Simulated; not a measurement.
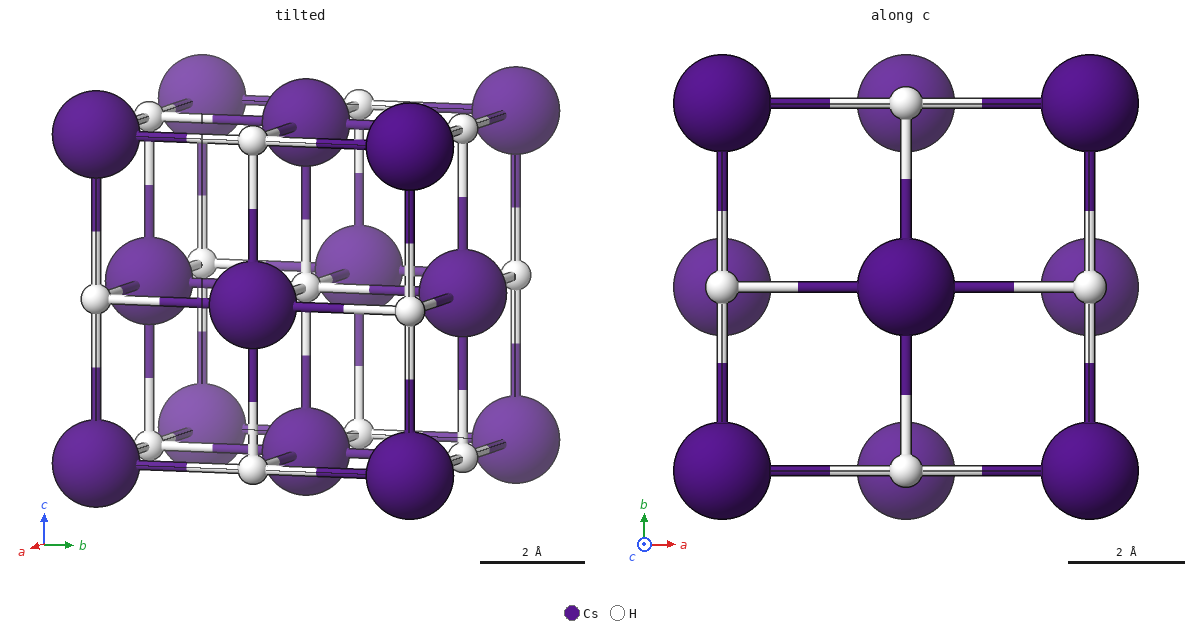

The figure gives a ball-and-stick picture of the atoms, viewed slightly off an axis and along the c axis. The outline marks the conventional unit cell.

CsH, rock salt (NaCl type), space group Fm-3m (No. 225), a = 6.379 Å, b = 6.379 Å, c = 6.379 Å, α = 90.00°, β = 90.00°, γ = 90.00°. The model was built from a structure type filled with these elements by a generator (whether the compound takes this form wasn't checked). Earlier steps of the study may have refined or changed the cell and positions. It was run through an electronic-structure code as a DFT input.

This one geometry was computed with an electronic-structure code (DFT, plane waves, PAW) at six levels of theory: HSE06, PBE0, PBE, LDA, Hartree-Fock and r2SCANh. It was relaxed beforehand with r2SCAN.

Q: Which level gives the highest pressure at this volume, and what does that say about its equilibrium volume?

A: Highest: Hartree-Fock (1.9 GPa), which points to the largest equilibrium volume. Lowest, with the smallest volume: LDA (-1.3 GPa). Levels within 0.5 GPa of each other can't be told apart.

Q: How does the band gap change with the level of theory?

A: LDA: a gap of 1.96 eV, direct; PBE: a gap of 2.33 eV, direct; HSE06: a gap of 3.26 eV, direct; r2SCANh: a gap of 3.26 eV, direct; PBE0: a gap of 3.97 eV, direct; Hartree-Fock: a gap of 9.33 eV, direct.

Q: Collect the results in a table.

A:
| level | cutoff (eV) | k-mesh of the run's cell | gap (eV) | pressure (GPa) |
| --- | --- | --- | --- | --- |
| HSE06 | 420 | 6×6×6 | 3.26 | 0.1 |
| PBE0 | 420 | 6×6×6 | 3.97 | 0.1 |
| PBE | 420 | 8×8×8 | 2.33 | 0.3 |
| LDA | 420 | 8×8×8 | 1.96 | -1.3 |
| Hartree-Fock | 420 | 6×6×6 | 9.33 | 1.9 |
| r2SCANh | 500 | 6×6×6 | 3.26 | 0.0 |

Gaps are taken on the k-mesh, the band path or extra points of each run.

Cost: 6 timed runs behind this (inputs of 2 atoms) took 1.8 s to 2.8 min of wall time each (median 1.8 min), on 2 threads (processor not recorded). Of these: LDA single point, 1.8 s; PBE band structure, 2.4 s; HSE06 single point, 1.8 min; PBE0 single point, 1.8 min; r2SCANh single point, 2.8 min. Launch command: `dft run input.yaml --threads 2 --pin off --max-ram 2211MiB --backend cpu --events-out ev --progress --plain --runs-dir out`. The times give a sense of scale, and aren't a controlled comparison. The program was a development build.
